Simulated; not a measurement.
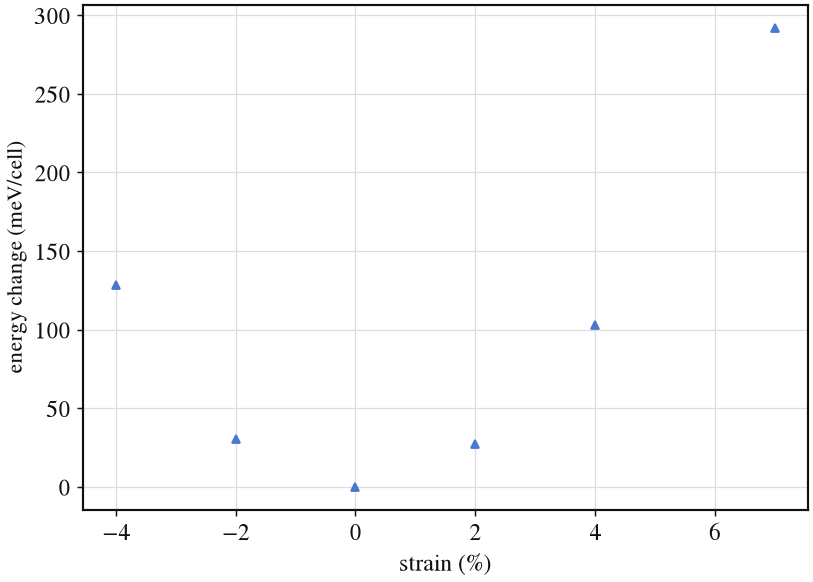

The plot gives the computed energy change against strain for BeS (a slab or sheet, periodic in two directions).

Starting cell:
```xyz
2
Lattice="3.4410 0.0000 0.0000 -1.7205 2.9800 0.0000 0.0000 0.0000 28.0000" Properties=species:S:1:pos:R:3 pbc="T T T"
Be    0.0000    1.9867   14.0000
S     1.7205    0.9933   14.0000
```

How it was computed, with an electronic-structure code: a free-standing sheet under strain in its plane, atoms relaxed at each strain, energy counts from the given unstrained cell, the sheet is isolated along c, plane waves with PAW datasets, Γ-centred k mesh. Level: PBE with D3(BJ), no spin polarisation.

```tsv
setting	value
wave cutoff	420 eV
k mesh	9×9×1
occupations	Gaussian
smearing width	0.02 eV
boundary	isolated
strain kind	biaxial
```

Does the undistorted structure sit at the bottom of the curve?

Yes: the energy rises on both sides of the starting structure, which is therefore a minimum along this path.

Note: odd k mesh can miss points on the zone edge; structure snapped to symmetry.

Wall times with 2 atoms in the input: PBE+D3(BJ) relaxation (5 runs), 7.9 to 11 s each; PBE+D3(BJ) cell relaxation, 12 s. They ran on one thread (processor not recorded). This isn't a like-for-like benchmark. The program was a development build.
